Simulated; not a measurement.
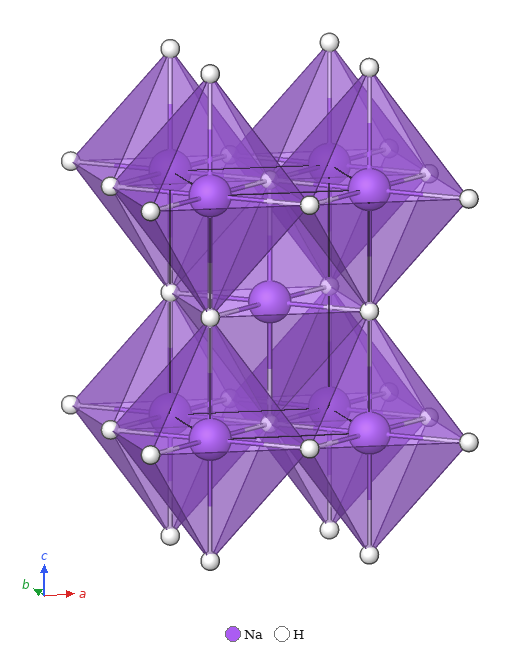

View slightly off an axis, drawn as a polyhedral model. Atoms at the boundary of the conventional unit cell (the box) are drawn once for each face, edge or corner they touch. Some atoms of the next cells are drawn as well.

NaH, space group I4/mmm (No. 139), a = 3.190 Å, b = 3.190 Å, c = 4.795 Å, α = 90.00°, β = 90.00°, γ = 90.00°. The structure comes from a structure type filled with these elements by a generator (whether the compound takes this form wasn't checked). The cell was then strained or its atoms displaced on purpose. It was the input of a calculation with the program.

This one geometry was computed with an electronic-structure code (DFT, plane waves, PAW) at three levels of theory: r2SCAN, HSE06 and PBE. It was relaxed with r2SCAN and then strained.

How does the band gap change with the level of theory?

Answer. PBE: a gap of 3.99 eV, indirect; r2SCAN: a gap of 4.60 eV, indirect; HSE06: a gap of 5.10 eV, indirect.

Collect the results in a table.

Answer.
| level | cutoff (eV) | k-mesh of the run's cell | gap (eV) | pressure (GPa) |
| --- | --- | --- | --- | --- |
| r2SCAN | 500 | 10×10×10 | 4.60 | 3.9 |
| HSE06 | 420 | 6×6×6 | 5.10 | 4.1 |
| PBE | 420 | 10×10×10 | 3.99 | 4.6 |

Gaps are taken on the k-mesh, the band path or extra points of each run.

Wall times with 2 atoms in the input: PBE single point, 0.85 s; r2SCAN single point, 1.7 s; HSE06 single point, 11 s. They ran on 4 threads (processor not recorded). This isn't a like-for-like benchmark. The program was a development build.
